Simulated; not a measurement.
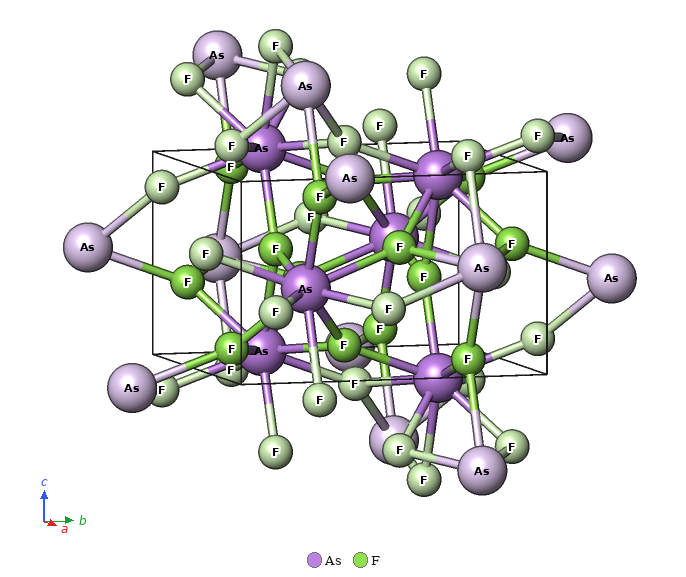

Ball-and-stick drawing of the structure, looking slightly off an axis. The conventional unit cell is drawn as a box. Bonded atoms from the next cells complete the picture, in fainter colours. Cell: a = 6.30 Å, b = 6.76 Å, c = 4.31 Å, α = 90.00°, β = 90.00°, γ = 90.00°.

The geometry is that of a generated cell, made by putting these elements into a known structure type (the compound may or may not exist in this form), without relaxation. The program was used for an electronic-structure calculation on it.

Question: Explain the picture.

Answer: The stoichiometry is AsF₃. The structure has Pnma (No. 62) symmetry and a primitive orthorhombic lattice. The cell comprises 4 formula units: 4 As, 12 F. Each As atom has nine F at about 2.2 to 2.5 Å around it. F bonds to three As at about 2.2 to 2.5 Å. The bonds build a three-dimensional framework.

Method used: DFT, PAW plane waves, r2SCAN. It ran with plane waves up to 500 eV, a 4×4×6 grid in reciprocal space, Fermi-Dirac smearing of 0.1 eV, no spin polarisation.

Question: What does the calculation say: metal or gapped?

Answer: An insulator at this level, with a gap of 4.13 eV on the k-mesh.

Question: Predict the Bader charges.

Answer: As +2.03 e; F -0.68 e.

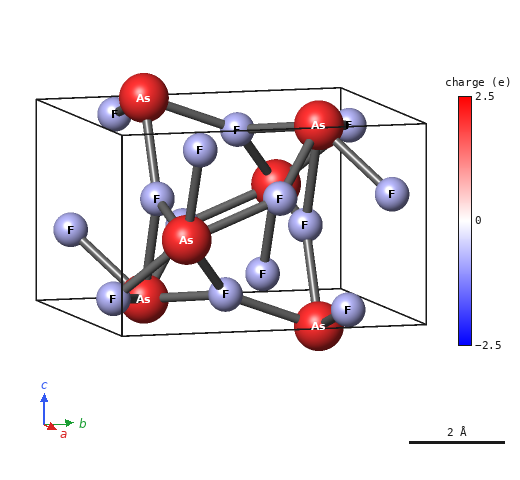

The atoms coloured by those charges. The run's cell of 16 atoms is drawn.

Question: Is the structure relaxed at this level of theory?

Answer: No. The largest force is 0.58 eV/Å, on F. The pressure is -9.6 GPa, so the cell would contract. The stress isn't hydrostatic: its largest component is 14.6 GPa in size.

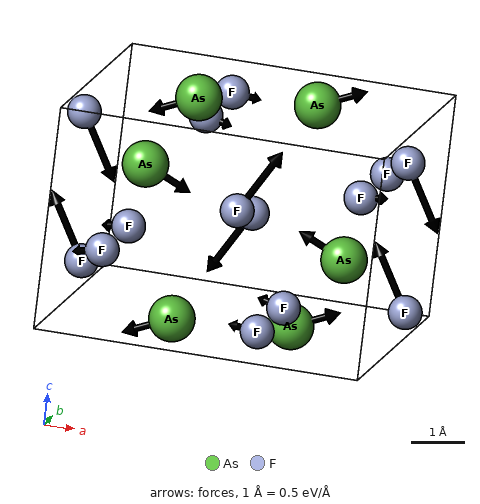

The forces as arrows. The run's cell of 16 atoms is drawn.

Run time: the run behind this (16 atoms in its input) needed 3.7 min (wall time) on one thread (processor not recorded). Launch command: `dft run input.yaml --threads 1 --pin off --max-ram 2560MiB --backend cpu --events-out ev --progress --plain --runs-dir out`. The program was a development build.
